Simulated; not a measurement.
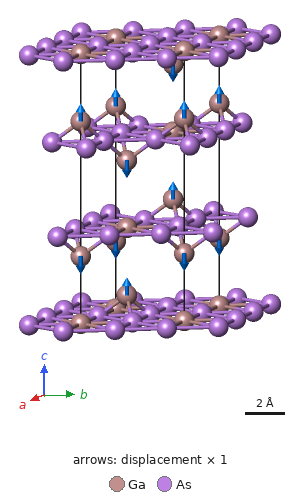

This is a relaxation of a crystal of GaAs (a generated structure, set up in R-3m) (coarse preliminary run). The starting structure is drawn; blue arrows show the displacements (the part carried along by the change of the cell is left out), at their true length.

A ball-and-stick model of the conventional cell (3 times the calculation's cell), seen slightly off an axis. Lengths and directions refer to the drawn axes.

Level of theory: DFT PBE, scalar-relativistic, plane waves, PAW. (plane-wave cutoff 420 eV; k-point mesh 6 × 6 × 6; occupations gaussian; smearing width 0.1 eV; no spin polarisation; cell and atoms relaxed; force threshold 0.04 eV/Å; at most 70 steps)

Atoms of which element are displaced furthest, and by how much?

Answer. Gallium: up to 0.95 Å, against 0.00 Å for arsenic.

Describe the change and its energy.

Answer. The energy falls by 2133 meV per atom in 8 accepted moves (9 points after the start). The largest force component goes from 16 to 0.0016 eV/Å. Pressure: 52.32 GPa at the start and −0.15 GPa at the end. The SCF was repeated once at an unchanged geometry on a basis and grid sized afresh for the cell, which shifted the energy by 0.5 meV per atom at most. The largest moves relative to the cell, 0.95 Å, are those of Ga atoms. As stays in place. The drawn cell changes as follows: a = b 5.499 → 5.709 Å (+3.8 %), c 14.265 → 14.721 Å (+3.2 %); the volume changes by +11.2 %. Among the contacts that change: Ga–Ga 3.566 → 2.728 Å, As–Ga 1.983 → 2.732 Å, As–Ga 2.750 → 2.854 Å, As–As 2.750 → 2.854 Å. New bonds form, among them: Ga–Ga (3.57 → 2.73 Å). Bond angles that change, for instance: As–Ga–As 87.8° → 63.0°. The space group stays R-3m (No. 166).

The PBE cell relaxation behind this (6 atoms in its input) took 2.5 min (wall time) on one thread of Arm Neoverse V2, with a peak memory of 0.49 GiB. The command was `dft run input.yaml --threads 1 --pin off --max-ram 2560MiB --backend cpu --events-out ev --progress --plain --runs-dir out`. The host was shared, so the time is rough. The program was a development build.
